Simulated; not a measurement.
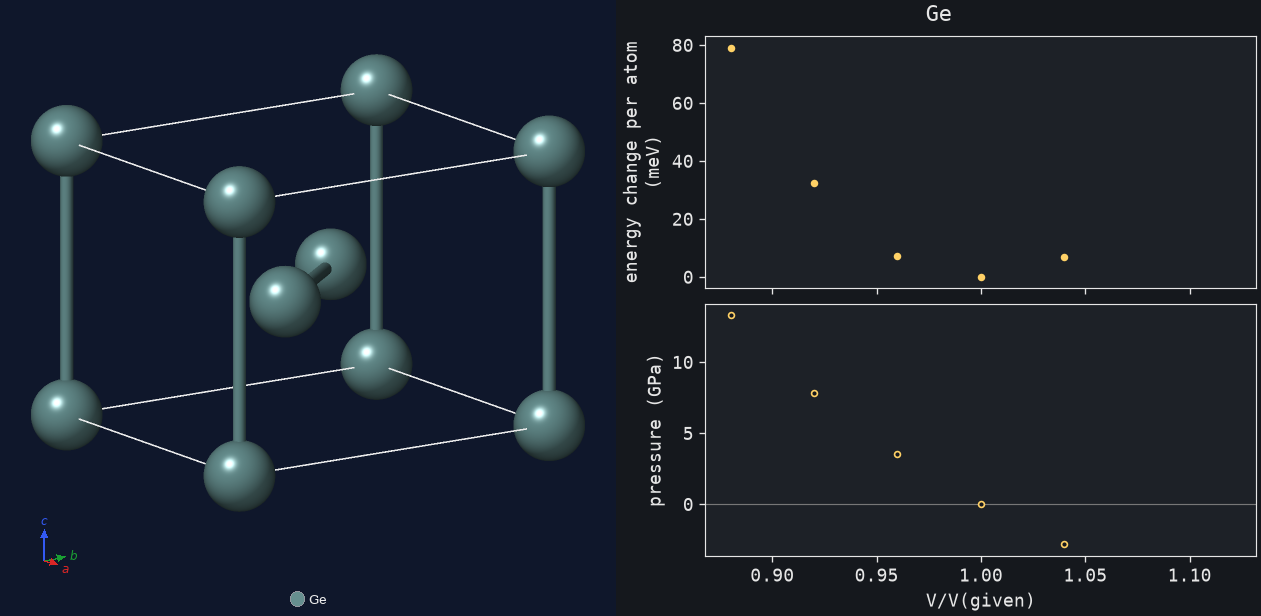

Plotted: energy change per atom and pressure against V/V(given) for Ge, space group P6/mmm (No. 191). The conventional cell is drawn beside the plot.

Cell as given: a = 4.795 Å, b = 4.795 Å, c = 2.709 Å, α = 90.00°, β = 90.00°, γ = 120.00°; 3 atoms.

Method: plane-wave DFT, scalar-relativistic PAW made under PBE with cores redone for the functional, no dispersion; the given relaxed cell is scaled uniformly, energy at zero smearing counts from the unscaled cell, pressure at the given Fermi-Dirac smearing is positive in compression. Level: LDA, no spin polarisation.

- wave cutoff: 420 eV
- smearing width: 0.1 eV
- k mesh: 9×9×13

V(given) is 17.98 Å³/atom.

The points at V/V(given) 1.08 and 1.12 are left out of the plot. What values does the calculation give there?

| V/V(given) | energy change per atom (meV) | pressure (GPa) |
| --- | --- | --- |
| 1.08 | 25.34 | −5.13 |
| 1.12 | 52.98 | −6.95 |

Time and hardware: 7 timed runs behind this (inputs of 3 atoms) took 3.3 to 5.8 s of wall time each (median 4 s), on 2 threads of Arm Neoverse V1. The hosts were shared, and the program was a development build.
